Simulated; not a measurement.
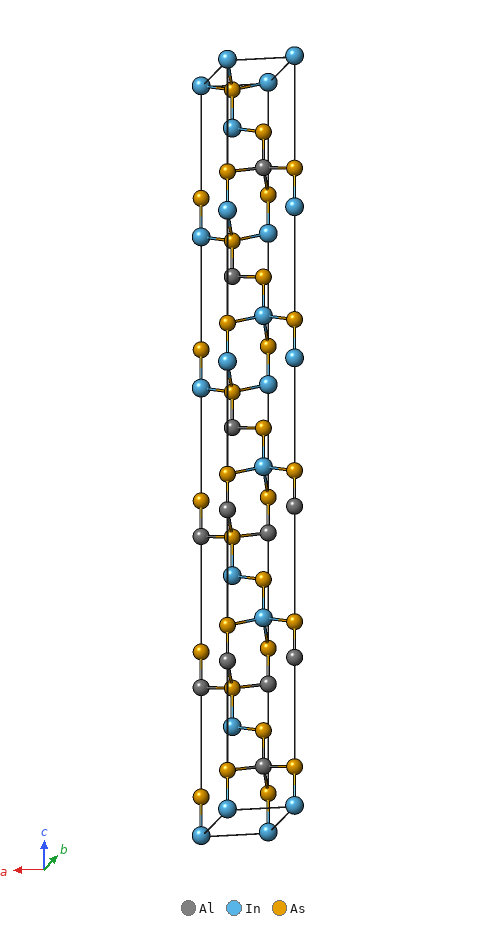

We look at a ball-and-stick model of the crystal from a general direction. Lines trace the edges of the conventional unit cell.

Al₂In₃As₅, space group R3m (No. 160), a = 4.24 Å, b = 4.24 Å, c = 52.04 Å, α = 90.00°, β = 90.00°, γ = 120.00°.

All computed values are from DFT PBE, scalar-relativistic, plane waves, PAW. Settings: plane waves to 420 eV, k-points about 0.14 Å⁻¹ apart, Gaussian smearing of 0.01 eV, no spin polarisation.

> What is the electronic character?

A semiconductor at this level, with a gap of 0.13 eV on the k-mesh (the true edges may lie between mesh points, so the gap can be somewhat smaller).

The model was built from a structure type filled with these elements by a generator (whether the compound takes this form wasn't checked). The picture shows the end point of a geometry optimisation with DFT PBE, scalar-relativistic, plane waves, PAW.

Run time: the PBE cell relaxation behind this (10 atoms in its input) took 8.5 min of wall time on 4 threads of Arm Neoverse N1, with a peak memory of 2.5 GiB. The host was shared with other jobs. The program was a development build.
